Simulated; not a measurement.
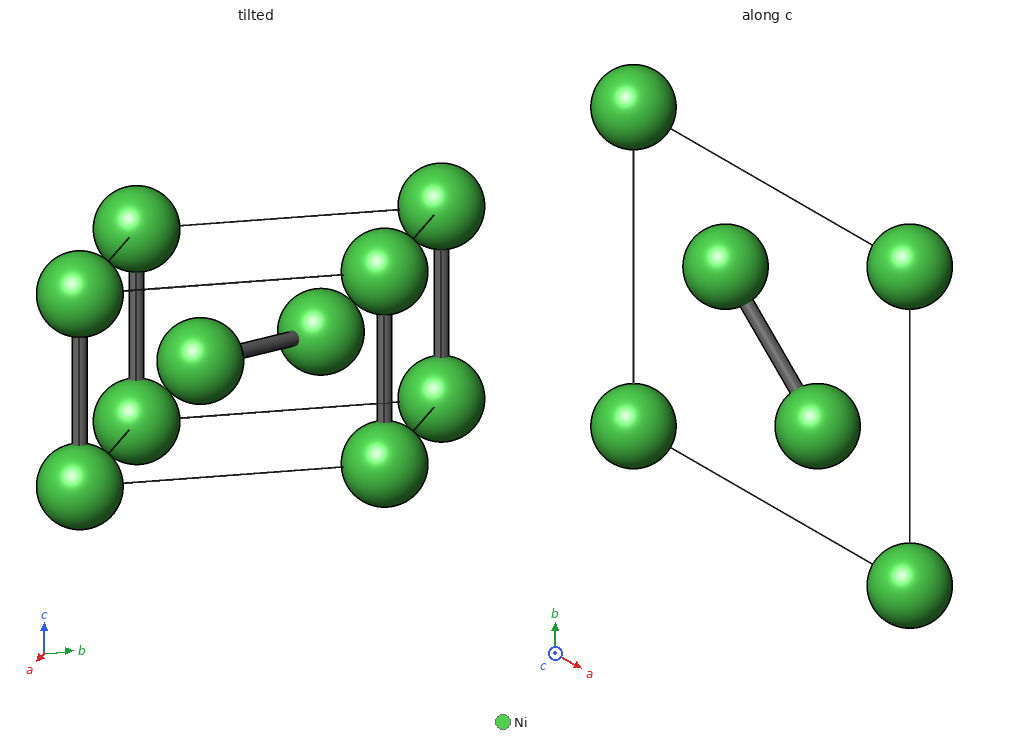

Ball-and-stick representation of a periodic structure, projected slightly off an axis and along the c axis. The wireframe shows the conventional unit cell.

The cell is given by a = 3.990 Å, b = 3.990 Å, c = 2.418 Å, α = 90.00°, β = 90.00°, γ = 120.00°.

What is the number of atoms per cell?

Answer. 3 (nickel), counting shared atoms by their share.

Which space group does it belong to?

Answer. P6/mmm (No. 191), with Ni on 1a and Ni on 2d.

Identify the structure type.

Answer. Ω phase (AlB₂-like).

The model was built from a textbook structure type filled with this element (whether it is the usual form wasn't checked). The picture shows the end point of a geometry optimisation with DFT PBE, scalar-relativistic, plane waves, PAW.

Time and hardware: the PBE cell relaxation behind this (3 atoms in its input) took 1.7 min (wall time) on one thread (processor not recorded). The program was a development build.
